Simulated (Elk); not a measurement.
Band-structure calculation, with input and output: Ta (part 2 of 2)

Continued. System: Ta (Fm-3m, 1 atom in the cell). Method: DFT, PBE, all-electron APW+lo, speed of light scaled, Dirac cores, scalar-relativistic bands with second-variational spin-orbit coupling (Elk 11.2.3 (patched build)); R·Gmax 7.5, 16×16×16 k-mesh. The structure was built on a prototype by a generator; it need not be a known phase. It belongs to a series of runs on one base structure; here: fcc, speed of light scaled by 1.5.

Geometry of the input (Å; fractional positions):
```
0.0000  2.0923  2.0923
2.0923  0.0000  2.0923
2.0923  2.0923  0.0000
Ta 0.0000  0.0000  0.0000
```

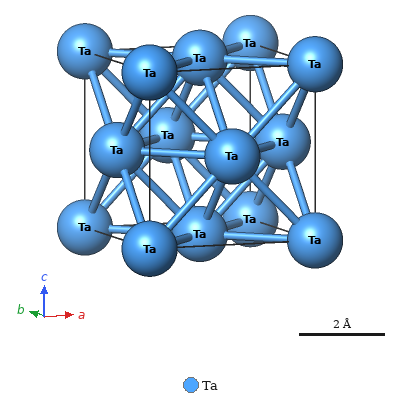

Fig. 1: The structure (ball-and-stick view of the cell 4 times as large as that of the calculation, set on its symmetry axes, seen slightly off an axis).

**INFO.OUT, continued**
```
Energies :
 Fermi                       :     0.28797486817628
 sum of occupied eigenvalues :     -9171.6122784063
 electron kinetic            :      15843.697588341
 core electron kinetic       :      15251.921545669
 Coulomb                     :     -30675.891224838
 Coulomb potential           :     -24612.812449150
 nuclear-nuclear             :     -1544.8321983208
 electron-nuclear            :     -33684.142983813
 Hartree                     :      4553.0839572957
 Madelung                    :     -18369.485000263
 xc potential                :     -402.49741759665
 xc effective B-field        :    -0.47105322729030E-07
 external B-field            :      0.0000000000000
 exchange                    :     -302.52144080020
 correlation                 :     -4.4405819606338
 electron entropic           :    -0.10232191462725E-02
 total energy                :     -15139.156682477
 (external B-field energy excluded from total)

Charges :
 core                        :    46.00000000
 valence                     :    27.00000000
 interstitial                :    1.967864809
 muffin-tins (core leakage)
  species : 1 (Ta)
   atom 1                    :    71.03213519     ( -0.1014887943E-06)
 total in muffin-tins        :    71.03213519
 total calculated charge     :    72.99977749
 total charge                :    73.00000000
 error                       :   0.2225111485E-03

Moments :
 interstitial                :   0.3794691627E-26  0.1585775511E-26  0.4633231249E-26
 muffin-tins
  species : 1 (Ta)
   atom 1                    :   0.6256346545E-22 -0.8152441837E-23 -0.4996845288E-22
 total in muffin-tins        :   0.6256346545E-22 -0.8152441837E-23 -0.4996845288E-22
 total moment                :   0.6256726015E-22 -0.8150856061E-23 -0.4996381965E-22

┌─────────────────┐
│ Loop number : 2 │
└─────────────────┘

Energies :
 Fermi                       :     0.28921500648074
 sum of occupied eigenvalues :     -9171.6041026555
 electron kinetic            :      15843.766860474
 core electron kinetic       :      15251.909971542
 Coulomb                     :     -30675.986274972
 Coulomb potential           :     -24612.745589747
 nuclear-nuclear             :     -1544.8321983208
 electron-nuclear            :     -33684.401890695
 Hartree                     :      4553.2478140436
 Madelung                    :     -18369.613480098
 xc potential                :     -402.62537338160
 xc effective B-field        :    -0.47174152227732E-07
 external B-field            :      0.0000000000000
 exchange                    :     -302.52607268221
 correlation                 :     -4.4406016815213
 electron entropic           :    -0.10239536488032E-02
 total energy                :     -15139.187112815
 (external B-field energy excluded from total)

Charges :
 core                        :    46.00000000
 valence                     :    27.00000000
 interstitial                :    1.966362054
 muffin-tins (core leakage)
  species : 1 (Ta)
   atom 1                    :    71.03363795     ( -0.1025714838E-06)
 total in muffin-tins        :    71.03363795
 total calculated charge     :    72.99977769
 total charge                :    73.00000000
 error                       :   0.2223076456E-03

Moments :
 interstitial                :   0.3222340699E-23 -0.9434130029E-24  0.1246249606E-23
 muffin-tins
  species : 1 (Ta)
   atom 1                    :   0.3279337377E-22 -0.4968926497E-22 -0.5768794730E-22
 total in muffin-tins        :   0.3279337377E-22 -0.4968926497E-22 -0.5768794730E-22
 total moment                :   0.3601571447E-22 -0.5063267798E-22 -0.5644169770E-22

RMS change in Kohn-Sham potential (target) :   0.6454901080E-01 (  0.1000000000E-05)
Absolute change in total energy (target)   :   0.3043033825E-01 (  0.1000000000E-04)

[... loops left out ...]

┌──────────────────┐
│ Loop number : 15 │
└──────────────────┘

Energies :
 Fermi                       :     0.43473615668159
 sum of occupied eigenvalues :     -9164.3640691411
 electron kinetic            :      15847.060997593
 core electron kinetic       :      15251.806439439
 Coulomb                     :     -30678.724526274
 Coulomb potential           :     -24609.259181967
 nuclear-nuclear             :     -1544.8321983208
 electron-nuclear            :     -33693.608930912
 Hartree                     :      4559.7166029589
 Madelung                    :     -18374.094935290
 xc potential                :     -402.16588471721
 xc effective B-field        :    -0.49928363997928E-07
 external B-field            :      0.0000000000000
 exchange                    :     -302.69903652273
 correlation                 :     -4.4406418983221
 electron entropic           :    -0.10955401566978E-02
 total energy                :     -15138.804302642
 (external B-field energy excluded from total)

Charges :
 core                        :    46.00000000
 valence                     :    27.00000000
 interstitial                :    1.866270191
 muffin-tins (core leakage)
  species : 1 (Ta)
   atom 1                    :    71.13372981     ( -0.1481852863E-06)
 total in muffin-tins        :    71.13372981
 total calculated charge     :    72.99980544
 total charge                :    73.00000000
 error                       :   0.1945554742E-03

Moments :
 interstitial                :   0.2655931139E-22  0.1374493543E-21  0.6609598935E-22
 muffin-tins
  species : 1 (Ta)
   atom 1                    :   0.1109413794E-21 -0.4494055101E-22 -0.5772411874E-22
 total in muffin-tins        :   0.1109413794E-21 -0.4494055101E-22 -0.5772411874E-22
 total moment                :   0.1375006908E-21  0.9250880325E-22  0.8371870613E-23

RMS change in Kohn-Sham potential (target) :   0.1468831499E-07 (  0.1000000000E-05)
Absolute change in total energy (target)   :   0.4041197826E-05 (  0.1000000000E-04)

Convergence targets achieved

┌──────────────────┐
│ Loop number : 16 │
└──────────────────┘

Energies :
 Fermi                       :     0.43473613762237
 sum of occupied eigenvalues :     -9164.3640702803
 electron kinetic            :      15847.060996396
 core electron kinetic       :      15251.806438406
 Coulomb                     :     -30678.724526195
 Coulomb potential           :     -24609.259181833
 nuclear-nuclear             :     -1544.8321983208
 electron-nuclear            :     -33693.608930881
 Hartree                     :      4559.7166030062
 Madelung                    :     -18374.094935279
 xc potential                :     -402.16588479413
 xc effective B-field        :    -0.49928362591145E-07
 external B-field            :      0.0000000000000
 exchange                    :     -302.69903651838
 correlation                 :     -4.4406418964958
 electron entropic           :    -0.10955402309670E-02
 total energy                :     -15138.804303754
 (external B-field energy excluded from total)

Charges :
 core                        :    46.00000000
 valence                     :    27.00000000
 interstitial                :    1.866270137
 muffin-tins (core leakage)
  species : 1 (Ta)
   atom 1                    :    71.13372986     ( -0.1481847107E-06)
 total in muffin-tins        :    71.13372986
 total calculated charge     :    72.99980544
 total charge                :    73.00000000
 error                       :   0.1945550672E-03

Moments :
 interstitial                :   0.6294505631E-22 -0.7163422155E-22 -0.1008649441E-21
 muffin-tins
  species : 1 (Ta)
   atom 1                    :  -0.8501318684E-22 -0.1642838835E-21 -0.2857811862E-22
 total in muffin-tins        :  -0.8501318684E-22 -0.1642838835E-21 -0.2857811862E-22
 total moment                :  -0.2206813053E-22 -0.2359181050E-21 -0.1294430628E-21

┌──────────────────────────────┐
│ Self-consistent loop stopped │
└──────────────────────────────┘

Wrote STATE.OUT
```

**File EVALCORE.OUT**
```
Species :    1 (Ta), atom :    1
 n =  1, l =  0, k =  1 :   -2355.574402
 n =  2, l =  0, k =  1 :   -393.0307684
 n =  2, l =  1, k =  1 :   -376.1009338
 n =  2, l =  1, k =  2 :   -357.5274405
 n =  3, l =  0, k =  1 :   -89.09727643
 n =  3, l =  1, k =  1 :   -81.40139635
 n =  3, l =  1, k =  2 :   -77.43307073
 n =  3, l =  2, k =  2 :   -63.65555341
 n =  3, l =  2, k =  3 :   -62.68955348
 n =  4, l =  0, k =  1 :   -17.31981625
 n =  4, l =  1, k =  1 :   -14.13352629
 n =  4, l =  1, k =  2 :   -13.23047892
 n =  4, l =  2, k =  2 :   -7.674271839
 n =  4, l =  2, k =  3 :   -7.487705239
```

**File LINENGY.OUT**
```
Species : 1 (Ta), atom : 1
 APW functions :
  l = 0, energy derivative = 0 :   0.1500000000
  l = 1, energy derivative = 0 :   0.1500000000
  l = 2, energy derivative = 0 :   0.1500000000
  l = 3, energy derivative = 0 :   0.1500000000
  l = 4, energy derivative = 0 :   0.1500000000
  l = 5, energy derivative = 0 :   0.1500000000
  l = 6, energy derivative = 0 :   0.1500000000
  l = 7, energy derivative = 0 :   0.1500000000
  l = 8, energy derivative = 0 :   0.1500000000
 local-orbital functions :
  l.o. = 1, l = 0, energy derivative = 0 :   0.1500000000
  l.o. = 1, l = 0, energy derivative = 1 :   0.1500000000
  l.o. = 2, l = 1, energy derivative = 0 :   0.1500000000
  l.o. = 2, l = 1, energy derivative = 1 :   0.1500000000
  l.o. = 3, l = 2, energy derivative = 0 :   0.1500000000
  l.o. = 3, l = 2, energy derivative = 1 :   0.1500000000
  l.o. = 4, l = 3, energy derivative = 0 :   0.1500000000
  l.o. = 4, l = 3, energy derivative = 1 :   0.1500000000
  l.o. = 5, l = 3, energy derivative = 0 :   0.1500000000
  l.o. = 5, l = 3, energy derivative = 0 :  -0.4053071102
  l.o. = 6, l = 0, energy derivative = 0 :   0.1500000000
  l.o. = 6, l = 0, energy derivative = 0 :   -1.740125817
  l.o. = 7, l = 1, energy derivative = 0 :   0.1500000000
  l.o. = 7, l = 1, energy derivative = 0 :  -0.7448753852
  l.o. = 8, l = 3, energy derivative = 0 :   0.1500000000
  l.o. = 8, l = 3, energy derivative = 1 :   0.1500000000
  l.o. = 8, l = 3, energy derivative = 2 :   0.1500000000
```

**Results in brief**

| quantity | value |
| --- | --- |
| outcome | converged |
| space group (tolerance 0.01 Å) | Fm-3m (225) |
| total energy | −15138.804304 hartree |
| Fermi energy | 0.434736 hartree |
| electronic character | metal |
| hardware | 1 thread of Arm Neoverse V2, 24 GiB of memory available, shared host |
| wall time | 97 s |
| peak memory | 0.1 GiB |

Warnings of the run: spin-orbit splittings by the second variation are low, by 9 per cent in xenon's p shell and 22 in radon's: local-orbitals by j (lorbdm 7 and 8, zora) mend levels alone.
